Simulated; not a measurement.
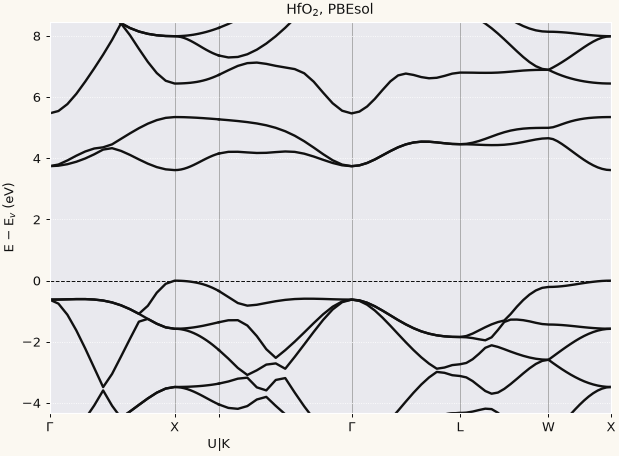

Band structure. Energies are counted from the top of the valence band.

Which Bravais lattice do the labels of the path belong to?

Answer. A face-centred cubic lattice: the path Γ–X–U|K–Γ–L–W–X runs through the special points of its Brillouin zone.

Structure: HfO₂, space group Fm-3m (No. 225), 3 atoms in the cell; a = 3.60 Å, b = 3.60 Å, c = 3.60 Å, α = 60.00°, β = 60.00°, γ = 60.00°.

Level of theory: DFT PBEsol, scalar-relativistic, plane waves, PAW, no spin polarisation, 8×8×8 k mesh, 420 eV cutoff, Gaussian smearing of 0.02 eV.

What does the band structure say about the gap?

Answer. A wide-gap semiconductor or insulator. The gap along this path is 3.61 eV and direct: both edges lie at X.

What are the direct gaps at L, Γ and X?

Answer. The direct gaps are 6.30 eV at L, 4.36 eV at Γ and 3.61 eV at X.

How many bands meet at the valence-band top?

Answer. The top valence level at X is a single band, not degenerate (spin aside).

The cell is at −8 GPa in this functional. Spin-orbit coupling is left out, which matters for Hf.

Run time: the PBEsol single point behind this (3 atoms in its input) took 29 s of wall time on one thread of Arm Neoverse N1, with a peak memory of 0.3 GiB. The command was `dft run input.yaml --threads 1 --pin off --max-ram 2560MiB --backend cpu --events-out ev --progress --plain --runs-dir out`. The host was shared, so the time is rough. The program was a development build.
